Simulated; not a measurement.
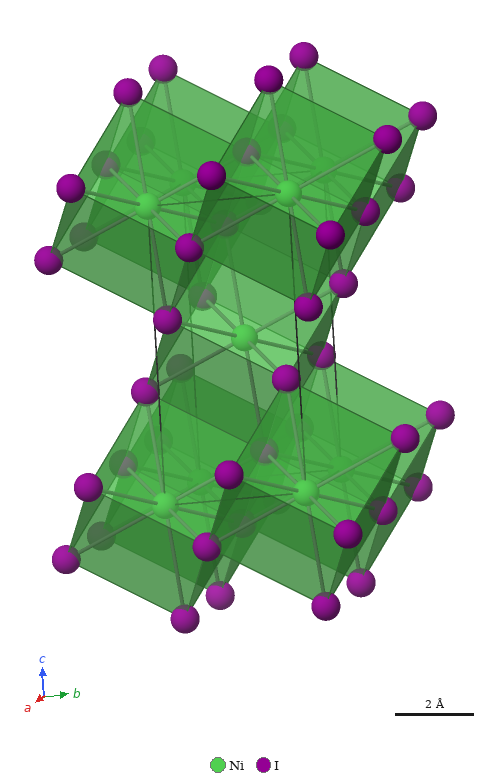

The structure (polyhedral view of the reduced cell, seen slightly off an axis; polyhedra are completed across the faces of the cell). An atom can appear more than once, as a periodic image.

Single-point calculation of NiI2 (part 1 of 2)

NiI2 (Fm-3m, 6 atoms in the cell), computed with DFT PBE, scalar-relativistic, plane waves, PAW, spin-polarised.

The structure was built on a prototype by a generator; it need not be a known phase. It belongs to a series of runs on one base structure; here: random orbitals: harmonics, high filling. Figures and captions count atoms from 1; the log counts them from 0 in places.

What the program printed:
```
Warning: crystal.symmetry: narrowed to the stabiliser of the occupation matrices — unitary ops 12 → 2, anti-unitary 12 → 0; lowered by the specified shells (site 0, l: d), (site 3, l: d); largest admitted image defect 4.4e-16, smallest excluded 7.1e-1 — at a splitting's scale: the group the occupation matrices' own texture admits
Ni: projections on atomic orbitals take those of the free atom [Ne] 3s2 3p6 3d8 4s2, of charge +0.00 (hamiltonian.pseudopotentials.projection_atoms); the dataset's partial waves leave at most 1.6e-6 of an orbital's norm unspanned inside its sphere
I: projections on atomic orbitals take those of the free atom [Kr] 4d10 5s2 5p5, of charge +0.00 (hamiltonian.pseudopotentials.projection_atoms); the dataset's partial waves leave at most 9.4e-6 of an orbital's norm unspanned inside its sphere
Engine: dft, aarch64-unknown-linux-gnu
Pseudopotentials: kind: paw
Pseudopotential: Ni, paw, valence charge 18, recommended cutoff 420 eV (normal), Ni.paw
Pseudopotential: I, paw, valence charge 17, recommended cutoff 420 eV (normal), I.paw
Functional definition: PBE
  parameter kappa = 0.804
  parameter beta = 0.06672455060314922
  exchange = pbe_x(kappa = kappa, mu = beta*pi^2/3)
  correlation = pbe_c(beta = beta)
Crystal: 6 atoms, lattice volume = 166.164 Å³
Basis set: ecut = 420 eV, 3261 PW (Γ), exchange–correlation on 72×72×144 points (8 copies of the dense FFT grid, shifted against one another)
Bands: 65, of which v1, the nominal top of the filled ones, is band 52 counted from 1 (51 counted from 0)
Symmetry: 2 space group operations
k-points: 63 of 125
Non-local potential: Ni, projectors of the file, l = 0: 3, l = 1: 2, l = 2: 3, l = 3: 1
Non-local potential: I, projectors of the file, l = 0: 2, l = 1: 2, l = 2: 2, l = 3: 2
PAW form: soft (Blöchl's): semilocal exchange-correlation on the pseudo side does not see the compensation charge
PAW one-centre angular grid: Ni, 590 points (default); XC on 64 Gauss nodes
PAW one-centre angular grid: I, 590 points (default); XC on 64 Gauss nodes
Initial density: superposition of atomic densities (chi_scale 0.1, normalization cell, long waves kept (reshape's long-wave potential 0.00 eV rms))
Starting moments: Σ|m| = 4 μB on 2 of 6 sites
Initial wavefunctions: pseudopotential atomic-orbital guess
Functional: x = pbe(κ = 0.804, μ = 0.2195149727645171), c = pbe(β = 0.06672455060314922)
SCF iter   1: F=—  HF=-41720.913659 eV  |F-HF|=—  |Δ(HF+E_count)|=         —  Δρ=6.48e-2 (↑4.95e-2 ↓6.48e-2)  dr2=3.28e0  dr2_m=2.30e0  M=-0.008 μB ∫|m|=4.046 μB  β_m=1.00  ethr=3.10e-3  ⟨swp⟩=8.0  Hψ=34154  notcnv=0  defer=54
preconditioner: auto → Kerker (q_TF=auto, 2.523 Å⁻¹)  [metal: Δε(μ)=0.037 eV  Ē_g=12.859 eV  σ=0.050 eV  W_gap=0.37  n_scr=36 (ndim 8)  ℏωp=20.0 eV  f_vac=0.069  D(μ)=1.61/eV (n_scr^D=2)]
spin=Collinear: Kerker preconditioning applied to the charge; magnetization (m = ρ↑ − ρ↓) channel mixes plain (no charge-response kernel on spin).
SCF iter   2: F=—  HF=-41719.761502 eV  |F-HF|=—  |Δ(HF+E_count)|=    1.15e0  Δρ=2.98e-2 (↑2.98e-2 ↓2.93e-2)  dr2=1.42e0  dr2_m=8.91e-3  M=-0.008 μB ∫|m|=4.084 μB  β_m=1.00  ethr=3.10e-3  ⟨swp⟩=3.0  Hψ=13192  notcnv=0  defer=816
SCF iter   3: F=—  HF=-41719.948231 eV  |F-HF|=—  |Δ(HF+E_count)|=   1.87e-1  Δρ=8.43e-3 (↑8.43e-3 ↓7.82e-3)  dr2=1.47e-1  dr2_m=1.39e-3  M=-0.006 μB ∫|m|=4.103 μB  β_m=1.00  ethr=1.36e-3  ⟨swp⟩=3.0  Hψ=14534  notcnv=0  defer=817
SCF iter   4: F=—  HF=-41720.311374 eV  |F-HF|=—  |Δ(HF+E_count)|=   3.63e-1  Δρ=2.51e-3 (↑2.37e-3 ↓2.51e-3)  dr2=2.67e-2  dr2_m=2.11e-4  M=-0.007 μB ∫|m|=4.107 μB  β_m=1.00  ethr=1.42e-4  ⟨swp⟩=2.0  Hψ=14718  notcnv=0  defer=818
SCF iter   5: F=—  HF=-41720.497014 eV  |F-HF|=—  |Δ(HF+E_count)|=   1.86e-1  Δρ=1.64e-3 (↑1.64e-3 ↓1.46e-3)  dr2=1.09e-2  dr2_m=6.71e-5  M=-0.006 μB ∫|m|=4.107 μB  β_m=0.30  ethr=2.56e-5  ⟨swp⟩=2.0  Hψ=14740  notcnv=0  defer=818
Mixer restart at iter 5: flushing history
spin-set hold released at iteration 5 (site moments contracting): the magnetisation degrees of freedom join the quasi-Newton model from the next iteration; the mixer history was flushed
SCF iter   6: F=—  HF=-41720.583298 eV  |F-HF|=—  |Δ(HF+E_count)|=   8.63e-2  Δρ=1.25e-3 (↑1.25e-3 ↓1.10e-3)  dr2=8.12e-3  dr2_m=5.92e-5  M=-0.006 μB ∫|m|=4.107 μB  β_m=0.65  ethr=1.05e-5  ⟨swp⟩=2.1  Hψ=14607  notcnv=0  defer=818
SCF iter   7: F=—  HF=-41720.670090 eV  |F-HF|=—  |Δ(HF+E_count)|=   8.68e-2  Δρ=5.00e-4 (↑5.00e-4 ↓4.98e-4)  dr2=2.40e-3  dr2_m=1.45e-5  M=-0.004 μB ∫|m|=4.108 μB  β_m=0.62  ethr=7.80e-6  ⟨swp⟩=2.4  Hψ=14761  notcnv=0  defer=818
SCF iter   8: F=—  HF=-41720.670359 eV  |F-HF|=—  |Δ(HF+E_count)|=   2.69e-4  Δρ=2.79e-4 (↑2.79e-4 ↓2.76e-4)  dr2=1.35e-3  dr2_m=6.12e-6  M=-0.004 μB ∫|m|=4.109 μB  β_m=0.81  ethr=2.31e-6  ⟨swp⟩=2.0  Hψ=14200  notcnv=0  defer=818
SCF iter   9: F=—  HF=-41720.671475 eV  |F-HF|=—  |Δ(HF+E_count)|=   1.12e-3  Δρ=1.11e-4 (↑1.10e-4 ↓1.11e-4)  dr2=2.42e-4  dr2_m=1.58e-7  M=-0.004 μB ∫|m|=4.109 μB  β_m=0.91  ethr=1.30e-6  ⟨swp⟩=2.0  Hψ=9399  notcnv=0  defer=818
SCF iter  10: F=—  HF=-41720.671831 eV  |F-HF|=—  |Δ(HF+E_count)|=   3.55e-4  Δρ=3.59e-5 (↑3.59e-5 ↓3.20e-5)  dr2=1.57e-5  dr2_m=1.17e-7  M=-0.004 μB ∫|m|=4.109 μB  β_m=0.95  ethr=2.33e-7  ⟨swp⟩=2.1  Hψ=10047  notcnv=0  defer=818
SCF iter  11: F=—  HF=-41720.671894 eV  |F-HF|=—  |Δ(HF+E_count)|=   6.27e-5  Δρ=2.33e-5 (↑2.33e-5 ↓2.07e-5)  dr2=1.90e-6  dr2_m=8.98e-9  M=-0.004 μB ∫|m|=4.109 μB  β_m=0.82  ethr=1.51e-8  ⟨swp⟩=2.3  Hψ=14417  notcnv=0  defer=818
SCF iter  12: F=—  HF=-41720.671894 eV  |F-HF|=—  |Δ(HF+E_count)|=   6.84e-7  Δρ=9.63e-6 (↑6.22e-6 ↓9.63e-6)  dr2=4.00e-7  dr2_m=7.95e-9  M=-0.004 μB ∫|m|=4.109 μB  β_m=0.84  ethr=1.83e-9  ⟨swp⟩=2.0  Hψ=13833  notcnv=0  defer=818
SCF iter  13: F=—  HF=-41720.671895 eV  |F-HF|=—  |Δ(HF+E_count)|=   2.69e-7  Δρ=2.36e-6 (↑2.27e-6 ↓2.36e-6)  dr2=5.31e-8  dr2_m=2.26e-10  M=-0.004 μB ∫|m|=4.109 μB  β_m=0.84  ethr=3.85e-10  ⟨swp⟩=2.0  Hψ=13769  notcnv=0  defer=818
Mixer restart at iter 13: flushing history
SCF iter  14: F=—  HF=-41736.815690 eV  |F-HF|=—  |Δ(HF+E_count)|=         —  Δρ=1.53e-1 (↑1.47e-1 ↓1.53e-1)  dr2=6.68e1  dr2_m=1.74e1  M=-0.037 μB ∫|m|=0.372 μB  β_m=0.84  ethr=5.11e-11  ⟨swp⟩=9.4  Hψ=37765  notcnv=0  defer=818
SCF iter  15: F=—  HF=-41780.277511 eV  |F-HF|=—  |Δ(HF+E_count)|=    4.35e1  Δρ=3.74e-1 (↑3.74e-1 ↓3.69e-1)  dr2=6.86e2  dr2_m=1.61e-1  M=-0.162 μB ∫|m|=1.789 μB  β_m=0.00  ethr=5.11e-11  ⟨swp⟩=15.1  Hψ=76586  notcnv=0  defer=800  recentre
SCF iter  16: F=—  HF=-41736.821815 eV  |F-HF|=—  |Δ(HF+E_count)|=    4.35e1  Δρ=1.53e-1 (↑1.47e-1 ↓1.53e-1)  dr2=6.68e1  dr2_m=1.73e1  M=-0.037 μB ∫|m|=0.371 μB  β_m=0.00  ethr=5.11e-11  ⟨swp⟩=11.2  Hψ=65014  notcnv=0  defer=734
SCF iter  17: F=—  HF=-41736.654258 eV  |F-HF|=—  |Δ(HF+E_count)|=   1.68e-1  Δρ=1.52e-1 (↑1.46e-1 ↓1.52e-1)  dr2=6.60e1  dr2_m=1.73e1  M=-0.037 μB ∫|m|=0.375 μB  β_m=0.00  ethr=5.11e-11  ⟨swp⟩=5.8  Hψ=33006  notcnv=0  defer=710
SCF iter  18: F=—  HF=-41736.877613 eV  |F-HF|=—  |Δ(HF+E_count)|=   2.23e-1  Δρ=1.53e-1 (↑1.46e-1 ↓1.53e-1)  dr2=6.67e1  dr2_m=1.73e1  M=-0.038 μB ∫|m|=0.373 μB  β_m=0.00  ethr=5.11e-11  ⟨swp⟩=6.0  Hψ=32869  notcnv=0  defer=709
SCF iter  19: F=—  HF=-41736.681406 eV  |F-HF|=—  |Δ(HF+E_count)|=   1.96e-1  Δρ=1.52e-1 (↑1.45e-1 ↓1.52e-1)  dr2=6.58e1  dr2_m=1.71e1  M=-0.038 μB ∫|m|=0.375 μB  β_m=0.00  ethr=5.11e-11  ⟨swp⟩=5.4  Hψ=29871  notcnv=0  defer=709
SCF iter  20: F=—  HF=-41736.108225 eV  |F-HF|=—  |Δ(HF+E_count)|=   5.73e-1  Δρ=1.48e-1 (↑1.42e-1 ↓1.48e-1)  dr2=6.29e1  dr2_m=1.63e1  M=-0.039 μB ∫|m|=0.380 μB  β_m=0.00  ethr=5.11e-11  ⟨swp⟩=6.2  Hψ=40531  notcnv=0  defer=709
SCF iter  21: F=—  HF=-41737.252490 eV  |F-HF|=—  |Δ(HF+E_count)|=    1.14e0  Δρ=1.50e-1 (↑1.42e-1 ↓1.50e-1)  dr2=6.69e1  dr2_m=1.56e1  M=-0.035 μB ∫|m|=0.335 μB  β_m=0.00  ethr=5.11e-11  ⟨swp⟩=7.1  Hψ=44273  notcnv=0  defer=891
SCF iter  22: F=—  HF=-41734.757879 eV  |F-HF|=—  |Δ(HF+E_count)|=    2.49e0  Δρ=1.38e-1 (↑1.04e-1 ↓1.38e-1)  dr2=4.82e1  dr2_m=1.31e1  M=-0.234 μB ∫|m|=0.597 μB  β_m=0.00  ethr=5.11e-11  ⟨swp⟩=9.6  Hψ=49835  notcnv=0  defer=891
SCF iter  23: F=—  HF=-41733.158501 eV  |F-HF|=—  |Δ(HF+E_count)|=    1.60e0  Δρ=1.15e-1 (↑1.08e-1 ↓1.15e-1)  dr2=4.45e1  dr2_m=8.41e0  M=-0.051 μB ∫|m|=0.353 μB  β_m=0.01  ethr=5.11e-11  ⟨swp⟩=8.0  Hψ=48520  notcnv=0  defer=906
SCF iter  24: F=—  HF=-41730.908327 eV  |F-HF|=—  |Δ(HF+E_count)|=    2.25e0  Δρ=1.37e-1 (↑6.34e-2 ↓1.37e-1)  dr2=6.03e1  dr2_m=2.45e0  M=1.423 μB ∫|m|=1.836 μB  β_m=0.02  ethr=5.11e-11  ⟨swp⟩=10.9  Hψ=59948  notcnv=0  defer=909
SCF iter  25: F=—  HF=-41729.488276 eV  |F-HF|=—  |Δ(HF+E_count)|=    1.42e0  Δρ=5.07e-2 (↑5.07e-2 ↓4.23e-2)  dr2=4.81e0  dr2_m=1.30e0  M=-0.322 μB ∫|m|=2.139 μB  β_m=0.03  ethr=5.11e-11  ⟨swp⟩=8.3  Hψ=50461  notcnv=0  defer=660
SCF iter  26: F=—  HF=-41728.698061 eV  |F-HF|=—  |Δ(HF+E_count)|=   7.90e-1  Δρ=5.24e-2 (↑5.24e-2 ↓3.42e-2)  dr2=8.14e0  dr2_m=9.37e-1  M=0.356 μB ∫|m|=1.107 μB  β_m=0.51  ethr=5.11e-11  ⟨swp⟩=9.2  Hψ=53671  notcnv=0  defer=701
SCF iter  27: F=—  HF=-41728.895535 eV  |F-HF|=—  |Δ(HF+E_count)|=   1.97e-1  Δρ=5.82e-2 (↑5.24e-2 ↓5.82e-2)  dr2=1.44e1  dr2_m=1.21e0  M=-0.178 μB ∫|m|=0.873 μB  β_m=0.62  ethr=5.11e-11  ⟨swp⟩=8.6  Hψ=51739  notcnv=0  defer=788
SCF iter  28: F=—  HF=-41728.357546 eV  |F-HF|=—  |Δ(HF+E_count)|=   5.38e-1  Δρ=5.13e-2 (↑5.13e-2 ↓2.55e-2)  dr2=8.07e0  dr2_m=5.50e-1  M=0.230 μB ∫|m|=1.240 μB  β_m=0.81  ethr=5.11e-11  ⟨swp⟩=7.1  Hψ=43878  notcnv=0  defer=788
SCF iter  29: F=—  HF=-41728.610957 eV  |F-HF|=—  |Δ(HF+E_count)|=   2.53e-1  Δρ=4.99e-2 (↑4.99e-2 ↓4.54e-2)  dr2=1.07e1  dr2_m=9.61e-1  M=-0.065 μB ∫|m|=1.108 μB  β_m=0.76  ethr=5.11e-11  ⟨swp⟩=7.0  Hψ=44928  notcnv=0  defer=851
SCF iter  30: F=—  HF=-41728.108178 eV  |F-HF|=—  |Δ(HF+E_count)|=   5.03e-1  Δρ=3.51e-2 (↑1.63e-2 ↓3.51e-2)  dr2=4.41e0  dr2_m=1.84e-1  M=-0.590 μB ∫|m|=1.611 μB  β_m=0.80  ethr=5.11e-11  ⟨swp⟩=7.3  Hψ=43893  notcnv=0  defer=851
SCF iter  31: F=—  HF=-41727.915698 eV  |F-HF|=—  |Δ(HF+E_count)|=   1.92e-1  Δρ=2.16e-2 (↑2.16e-2 ↓5.42e-3)  dr2=9.70e-1  dr2_m=1.94e-1  M=-0.497 μB ∫|m|=2.172 μB  β_m=0.90  ethr=5.11e-11  ⟨swp⟩=7.3  Hψ=45654  notcnv=0  defer=775
SCF iter  32: F=—  HF=-41727.950297 eV  |F-HF|=—  |Δ(HF+E_count)|=   3.46e-2  Δρ=2.29e-2 (↑2.29e-2 ↓1.52e-2)  dr2=2.05e0  dr2_m=1.88e-1  M=-0.685 μB ∫|m|=2.278 μB  β_m=0.95  ethr=5.11e-11  ⟨swp⟩=6.9  Hψ=42025  notcnv=0  defer=774
SCF iter  33: F=—  HF=-41727.937191 eV  |F-HF|=—  |Δ(HF+E_count)|=   1.31e-2  Δρ=1.18e-2 (↑3.49e-3 ↓1.18e-2)  dr2=1.20e-1  dr2_m=8.18e-2  M=-0.001 μB ∫|m|=2.501 μB  β_m=0.79  ethr=5.11e-11  ⟨swp⟩=6.6  Hψ=41415  notcnv=0  defer=779
SCF iter  34: F=—  HF=-41727.990121 eV  |F-HF|=—  |Δ(HF+E_count)|=   5.29e-2  Δρ=3.35e-2 (↑2.76e-2 ↓3.35e-2)  dr2=3.74e0  dr2_m=6.78e-1  M=0.738 μB ∫|m|=2.473 μB  β_m=0.17  ethr=5.11e-11  ⟨swp⟩=6.5  Hψ=43166  notcnv=0  defer=729  recentre
SCF iter  35: F=—  HF=-41727.942171 eV  |F-HF|=—  |Δ(HF+E_count)|=   4.79e-2  Δρ=1.02e-2 (↑9.00e-3 ↓1.02e-2)  dr2=5.33e-1  dr2_m=3.33e-2  M=-0.342 μB ∫|m|=2.385 μB  β_m=0.33  ethr=5.11e-11  ⟨swp⟩=7.0  Hψ=42645  notcnv=0  defer=729
SCF iter  36: F=—  HF=-41727.940386 eV  |F-HF|=—  |Δ(HF+E_count)|=   1.78e-3  Δρ=7.85e-3 (↑7.85e-3 ↓4.55e-3)  dr2=2.00e-1  dr2_m=2.10e-2  M=-0.194 μB ∫|m|=2.454 μB  β_m=0.33  ethr=5.11e-11  ⟨swp⟩=5.7  Hψ=32710  notcnv=0  defer=727
SCF iter  37: F=—  HF=-41727.938835 eV  |F-HF|=—  |Δ(HF+E_count)|=   1.55e-3  Δρ=2.05e-3 (↑5.95e-4 ↓2.05e-3)  dr2=7.42e-3  dr2_m=1.37e-3  M=-0.028 μB ∫|m|=2.434 μB  β_m=0.58  ethr=5.11e-11  ⟨swp⟩=6.6  Hψ=31548  notcnv=0  defer=727
SCF iter  38: F=—  HF=-41727.939433 eV  |F-HF|=—  |Δ(HF+E_count)|=   5.98e-4  Δρ=2.16e-3 (↑2.16e-3 ↓1.96e-3)  dr2=1.87e-2  dr2_m=2.41e-3  M=-0.057 μB ∫|m|=2.468 μB  β_m=0.59  ethr=5.11e-11  ⟨swp⟩=5.5  Hψ=29851  notcnv=0  defer=727  recentre
SCF iter  39: F=—  HF=-41727.939226 eV  |F-HF|=—  |Δ(HF+E_count)|=   2.08e-4  Δρ=2.98e-4 (↑1.53e-4 ↓2.98e-4)  dr2=8.00e-5  dr2_m=4.08e-5  M=-0.001 μB ∫|m|=2.471 μB  β_m=0.68  ethr=5.11e-11  ⟨swp⟩=4.8  Hψ=27937  notcnv=0  defer=727
SCF iter  40: F=—  HF=-41727.939276 eV  |F-HF|=—  |Δ(HF+E_count)|=   5.06e-5  Δρ=2.48e-4 (↑1.17e-4 ↓2.48e-4)  dr2=6.84e-5  dr2_m=2.74e-5  M=-0.002 μB ∫|m|=2.472 μB  β_m=0.84  ethr=5.11e-11  ⟨swp⟩=4.0  Hψ=25234  notcnv=0  defer=727
SCF iter  41: F=—  HF=-41727.939311 eV  |F-HF|=—  |Δ(HF+E_count)|=   3.43e-5  Δρ=2.30e-4 (↑4.26e-5 ↓2.30e-4)  dr2=6.70e-5  dr2_m=2.19e-5  M=0.002 μB ∫|m|=2.474 μB  β_m=0.92  ethr=5.11e-11  ⟨swp⟩=4.1  Hψ=25119  notcnv=0  defer=727
SCF iter  42: F=—  HF=-41727.939337 eV  |F-HF|=—  |Δ(HF+E_count)|=   2.69e-5  Δρ=3.65e-4 (↑3.65e-4 ↓1.77e-4)  dr2=3.05e-4  dr2_m=4.24e-5  M=-0.003 μB ∫|m|=2.479 μB  β_m=0.75  ethr=5.11e-11  ⟨swp⟩=4.0  Hψ=23787  notcnv=0  defer=727  recentre
SCF iter  43: F=—  HF=-41727.939400 eV  |F-HF|=—  |Δ(HF+E_count)|=   6.22e-5  Δρ=9.76e-4 (↑1.74e-4 ↓9.76e-4)  dr2=1.90e-3  dr2_m=2.83e-4  M=-0.011 μB ∫|m|=2.465 μB  β_m=0.47  ethr=5.11e-11  ⟨swp⟩=4.9  Hψ=27948  notcnv=0  defer=727
SCF iter  44: F=—  HF=-41727.939325 eV  |F-HF|=—  |Δ(HF+E_count)|=   7.42e-5  Δρ=1.67e-4 (↑1.67e-4 ↓1.15e-4)  dr2=8.44e-5  dr2_m=1.23e-5  M=0.004 μB ∫|m|=2.474 μB  β_m=0.41  ethr=5.11e-11  ⟨swp⟩=4.3  Hψ=22921  notcnv=0  defer=727
SCF iter  45: F=—  HF=-41727.939327 eV  |F-HF|=—  |Δ(HF+E_count)|=   1.30e-6  Δρ=1.03e-4 (↑4.99e-5 ↓1.03e-4)  dr2=2.15e-5  dr2_m=4.82e-6  M=-0.002 μB ∫|m|=2.475 μB  β_m=0.70  ethr=5.11e-11  ⟨swp⟩=3.3  Hψ=20781  notcnv=0  defer=727
SCF iter  46: F=—  HF=-41727.939329 eV  |F-HF|=—  |Δ(HF+E_count)|=   1.89e-6  Δρ=1.38e-4 (↑9.95e-5 ↓1.38e-4)  dr2=5.84e-5  dr2_m=9.66e-6  M=-0.003 μB ∫|m|=2.475 μB  β_m=0.85  ethr=5.11e-11  ⟨swp⟩=3.0  Hψ=18200  notcnv=0  defer=727  recentre
SCF iter  47: F=—  HF=-41727.939329 eV  |F-HF|=—  |Δ(HF+E_count)|=   1.02e-7  Δρ=3.45e-5 (↑3.45e-5 ↓1.43e-5)  dr2=2.78e-6  dr2_m=3.90e-7  M=-0.000 μB ∫|m|=2.475 μB  β_m=0.93  ethr=5.11e-11  ⟨swp⟩=3.0  Hψ=20619  notcnv=0  defer=727
SCF iter  48: F=—  HF=-41727.939329 eV  |F-HF|=—  |Δ(HF+E_count)|=   1.63e-7  Δρ=4.48e-5 (↑4.14e-5 ↓4.48e-5)  dr2=7.84e-6  dr2_m=1.17e-6  M=0.001 μB ∫|m|=2.474 μB  β_m=0.73  ethr=5.11e-11  ⟨swp⟩=3.2  Hψ=16068  notcnv=0  defer=727  recentre
SCF iter  49: F=—  HF=-41727.939329 eV  |F-HF|=—  |Δ(HF+E_count)|=   1.31e-7  Δρ=1.92e-5 (↑1.92e-5 ↓6.97e-6)  dr2=8.43e-7  dr2_m=1.30e-7  M=-0.000 μB ∫|m|=2.475 μB  β_m=0.43  ethr=5.11e-11  ⟨swp⟩=2.1  Hψ=14111  notcnv=0  defer=727
SCF iter  50: F=—  HF=-41727.939329 eV  |F-HF|=—  |Δ(HF+E_count)|=   1.99e-8  Δρ=9.38e-6 (↑9.38e-6 ↓6.71e-6)  dr2=2.75e-7  dr2_m=4.43e-8  M=-0.000 μB ∫|m|=2.474 μB  β_m=0.71  ethr=5.11e-11  ⟨swp⟩=2.0  Hψ=13956  notcnv=0  defer=727
```

Cost: the run behind this (6 atoms in its input) needed 2.7 min on 4 threads of Arm Neoverse V2, with a peak memory of 1.5 GiB. The command was `dft run input.yaml --threads 4 --pin off --max-ram 6144MiB --backend cpu --events-out ev --progress --plain --runs-dir out`. The host was shared, and the program was a development build.
